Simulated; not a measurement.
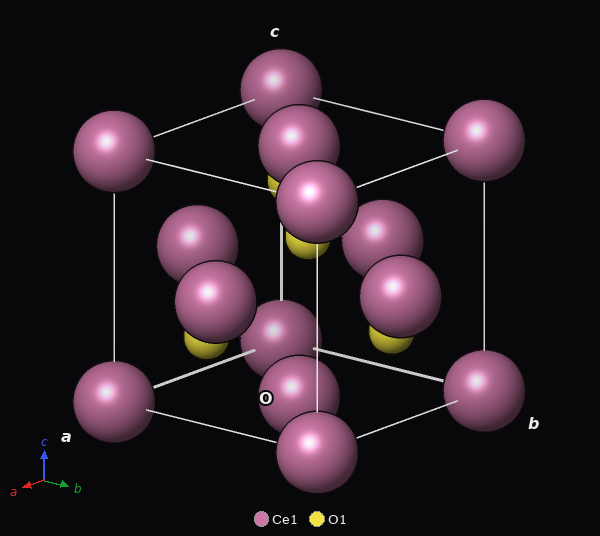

For CeO, the geometry relaxed with DFT PBEsol, scalar-relativistic, plane waves, PAW; the starting structure was generated, so it need not be a known form of this composition: one unit cell; atoms that symmetry makes equivalent share a colour (atoms on faces, edges and corners are repeated). Geometry calculated from the standardised cell; symmetry tolerance 0.002 Å.

a = 5.416 Å, b = 5.416 Å, c = 5.416 Å, α = 90.00°, β = 90.00°, γ = 90.00°; space group F-43m, No. 216.

One atom of each site: Ce1 (0, 0, 0); O1 (1/4, 1/4, 3/4).

Give the multiplicity, Wyckoff letter and site symmetry of each site.

Answer.
| site | Wyckoff | symmetry |
| --- | --- | --- |
| Ce1 | 4a | -43m |
| O1 | 4d | -43m |

How many free positional parameters does the structure have?

Answer. 0: Ce1 0, O1 0.

The PBEsol elastic-constant run behind this (2 atoms in its input) needed 91 s of wall time on 4 threads (processor not recorded). The program was a development build.
